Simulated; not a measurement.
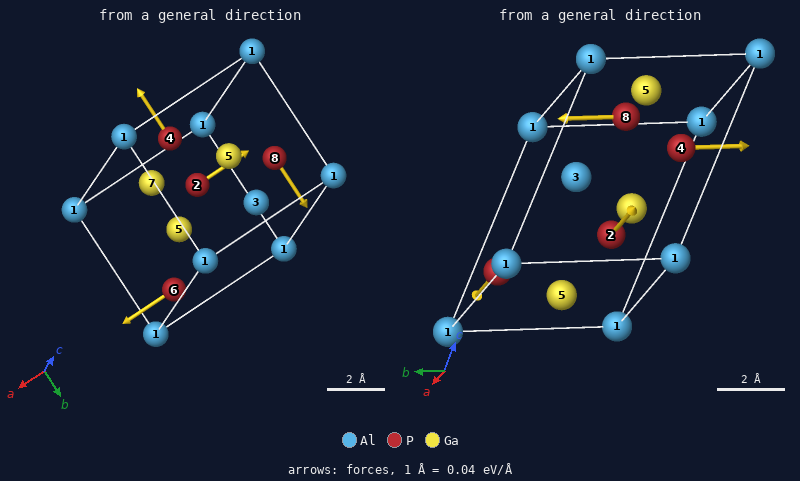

The crystal in a spheres-only representation, seen from two general directions. The frame is the cell (the run's own, in a reduced setting); atoms at its boundary are shown with their periodic copies. The arrows are the computed forces on the atoms.

System: AlGaP$_{2}$. Level of theory and settings: DFT, PBE, plane waves, PAW, 420 eV cutoff, k-points about 0.27 Å⁻¹ apart, Fermi-Dirac smearing of 0.02 eV, no spin polarisation.

### Do the forces show a relaxed structure?

No. The atoms still feel forces of up to about 0.073 eV/Å, above a usual threshold of 0.01 to 0.03 eV/Å.

### Find the atom with the largest force.

All P atoms, about 0.073 eV/Å.

The structure was taken from a structure type filled with these elements by a generator (whether the compound takes this form wasn't checked). Earlier steps of the study, as a rule a relaxation of our own, may have changed the cell and positions, so they can lie some per cent off the listed ones. A calculation with the program used it as input.

Time and hardware: the PBE band structure behind this (8 atoms in its input) took 11 s of wall time on 4 threads of Arm Neoverse V1, with a peak memory of 0.6 GiB. The host was shared with other jobs. The program was a development build.
